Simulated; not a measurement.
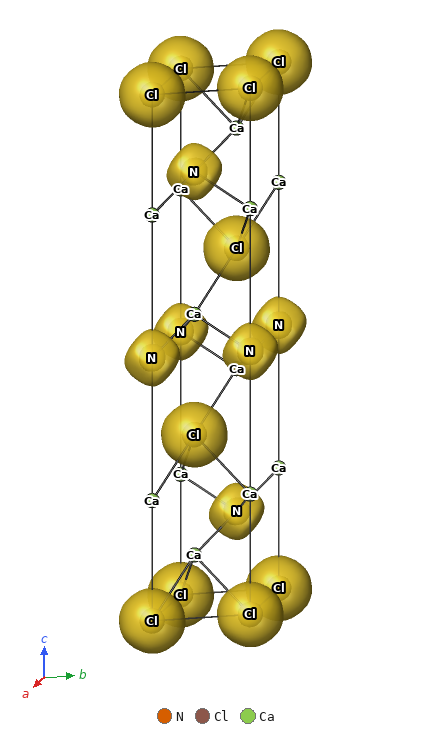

The picture shows: Ca2NCl. Isosurface of the electron localisation function at 0.75 (yellow), seen slightly off an axis. Only the valence region is drawn (cores and ρ < 0.01 e/Å³ removed). Sticks mark near contacts.

Space group R-3m; built by placing these elements on a known structure type.

Method: DFT, PAW plane waves, r2SCAN.

```
CELL_PARAMETERS angstrom
3.64685 0.00000 0.00000
-1.82343 3.15827 0.00000
0.00000 0.00000 19.73113
ATOMIC_POSITIONS crystal
N 0.33333 0.66667 0.16667
N 0.00000 0.00000 0.50000
N 0.66667 0.33333 0.83333
Cl 0.00000 0.00000 0.00000
Cl 0.66667 0.33333 0.33333
Cl 0.33333 0.66667 0.66667
Ca 0.00000 0.00000 0.22867
Ca 0.66667 0.33333 0.56200
Ca 0.33333 0.66667 0.89533
Ca 0.66667 0.33333 0.10467
Ca 0.33333 0.66667 0.43800
Ca 0.00000 0.00000 0.77133
```

### Where are the electrons localised?

The ELF exceeds this value in three regions wrapped around Cl (the valence shell of each) and three regions wrapped around N (the valence shell of each), counted in one cell of 12 atoms. Regions shared between cells count once. Along the contacts the grid gives the following. Ca–N (2.44 Å): the ELF peaks at about 0.85 in the valence shell of N, 0.7 Å from its nucleus, and is about 0.15 at the midpoint; an ionic contact with no shared pair. Ca–Cl (2.95 Å): the ELF peaks at about 0.85 in the valence shell of Cl, 0.8 Å from its nucleus, and drops to about 0.05 between the two atoms (a largely ionic contact).

### What Bader charges does the calculation give?

Electrons move from Ca towards N and Cl. Bader charges: N −2.03, Cl −0.87 and Ca +1.45 e.

### Does the calculation make it a metal, or give it a gap?

It is gapped, with a Kohn–Sham gap of 2.8 eV on the k-point mesh, an upper bound to the gap of this method.

Cost: the run behind this (4 atoms in its input) needed 95 s on 2 threads (processor not recorded). Command: `dft run input.yaml --threads 2 --pin off --max-ram 2560MiB --backend cpu --events-out ev --progress --plain --runs-dir out`. The program was a development build.
